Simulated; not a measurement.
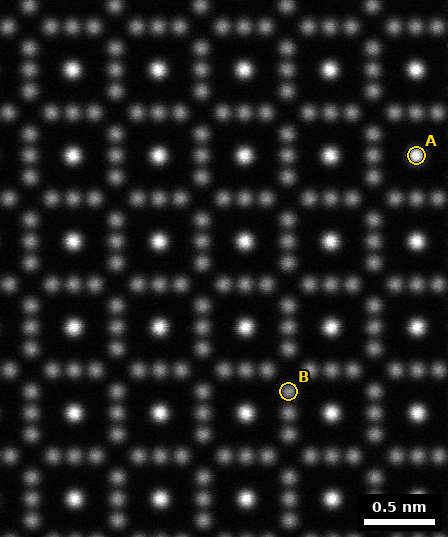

Dark-field STEM-like image of Te (Pm-3n, No. 223) along [001]. The image is simulated as a sum over atoms of Z^1.7, blurred by a 0.90 Å probe (no channelling). The probe carries 15 % of its weight in a tail 2.5 times as wide. Shot noise and a slight drift were added. Atomic positions: the input geometry of an electronic-structure calculation (not necessarily at equilibrium); the starting structure was generated, so it need not be a known form of this composition.

What lies under each ring?

A: Te (2 Te per 6.16 Å along the beam; the brightest kind). B: Te (1 Te per 6.16 Å along the beam; about 50 % of the brightest peak). Brightness is counted from the darkest point of the image.

Time and hardware: the run behind this (8 atoms in its input) took 14 s of wall time on 2 threads (processor not recorded). The program was a development build.
